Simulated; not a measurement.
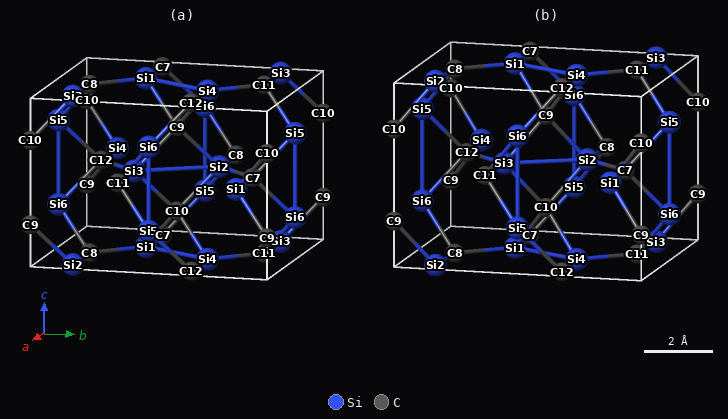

The structure of crystalline SiC (a generated structure, set up in Ibam) (coarse preliminary run) before (left) and after (right) a relaxation, at one scale.

A ball-and-stick model of the conventional cell (2 times the calculation's cell), seen slightly off an axis. Lengths and directions refer to the drawn axes.

Method: DFT PBE, scalar-relativistic, plane waves, PAW.

Input file:
```yaml
crystal:
  lattice:
    - [-3.10840268, 3.61713178, 2.53316759]
    - [3.10840268, -3.61713178, 2.53316759]
    - [3.10840268, 3.61713178, -2.53316759]
  atoms:
    - { symbol: Si, position: [0.34490753, 0.39600259, 0.74091012] }
    - { symbol: Si, position: [0.15509247, 0.89600259, 0.05109506] }
    - { symbol: Si, position: [0.84490753, 0.10399741, 0.94890494] }
    - { symbol: Si, position: [0.65509247, 0.60399741, 0.25908988] }
    - { symbol: Si, position: [0.75, 0.25, 0.5] }
    - { symbol: Si, position: [0.25, 0.75, 0.5] }
    - { symbol: C, position: [0.34490753, 0.10399741, 0.44890494] }
    - { symbol: C, position: [0.15509247, 0.60399741, 0.75908988] }
    - { symbol: C, position: [0.25, 0.25, 0.0] }
    - { symbol: C, position: [0.75, 0.75, 0.0] }
    - { symbol: C, position: [0.84490753, 0.39600259, 0.24091012] }
    - { symbol: C, position: [0.65509247, 0.89600259, 0.55109506] }
basis:
  ecutwfc: 420
kpoints:
  mp_grid: { grid: [4, 4, 4] }
hamiltonian:
  xc: pbe
scf:
  occupations: { method: gaussian, width: 0.1 }
  lower_state_search: "off"
output:
  forces: true
  stress: true
  eigenvalues: true
relax:
  adjacent_minimum: "off"
  f_tol: 0.04
  max_steps: 70
  cell: { stress_tol: 0.4 }
```

Command:
```bash
dft run input.yaml --threads 1 --pin off --max-ram 2560MiB --backend cpu --events-out ev --progress --plain --runs-dir out
```

### What changed between the two?

Over 5 accepted moves (7 points after the start) the energy falls by 2.509 eV per cell of the calculation. The largest force component goes from 1.5 to 0.005 eV/Å. The pressure goes from 35.59 to 0.04 GPa. The SCF was repeated twice at an unchanged geometry on a basis and grid sized afresh for the cell, which shifted the energy by 68.1 meV per cell of the calculation at most. The largest moves relative to the cell, 0.089 Å, are those of Si1, Si2, Si3 and Si4. Si1 goes along [1 1 0]. By element the largest moves are Si 0.089 Å, C 0.004 Å. Cell: a 6.217 → 6.267 Å (+0.8 %), b 7.234 → 7.560 Å (+4.5 %), c 5.066 → 5.537 Å (+9.3 %). Volume +15.1 %. Some distances before and after: Si5–Si6 2.533 → 2.768 Å, Si5–C11 1.811 → 1.930 Å, Si1–Si4 2.590 → 2.509 Å, Si1–C7 1.815 → 1.888 Å. Bond angles that change, for instance: Si1–C10–Si4 91.3° → 84.4°, C9–Si3–C10 88.7° → 95.6°, C11–Si3–C12 133.3° → 127.6°. The space group stays Ibam (No. 72).

Run time: the PBE cell relaxation behind this (12 atoms in its input) took 46 s (wall time) on one thread of Intel Xeon Platinum 8259CL (Skylake/Cascade Lake), with a peak memory of 0.47 GiB. The host was shared with other jobs. The program was a development build.
